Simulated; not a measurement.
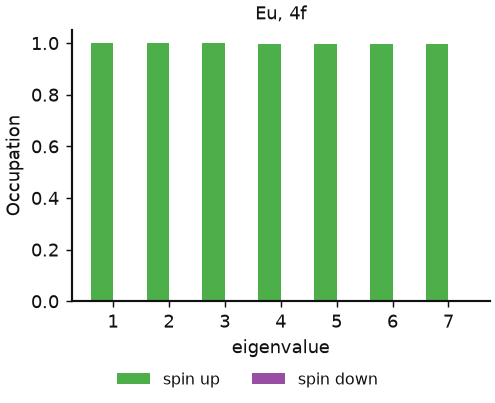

Eigenvalues of the local occupation matrix of the f shell (Löwdin-orthogonalised atomic projectors).

System: Eu, space group Fm-3m, 1 atom in the cell, fcc type.

Method: DFT PBE+U, scalar-relativistic, plane waves, PAW, Ueff = 6 eV on Eu f, spin-polarised, 6×6×6 k mesh, 600 eV cutoff, Gaussian smearing of 0.05 eV.

**How many states of the shell are filled, counting eigenvalues over 0.6?**

Counting eigenvalues over 0.6 as filled, Eu has 7 filled f states (f⁷), 7 up and 0 down; the eigenvalues sum to 7.0.

Spin-orbit coupling is left out, which matters for Eu. Open shells can settle in several states, and this one need not be the lowest.

Cost: the PBE+U single point behind this needed 2.4 s (wall time) on 4 threads (processor not recorded). The program was a development build.
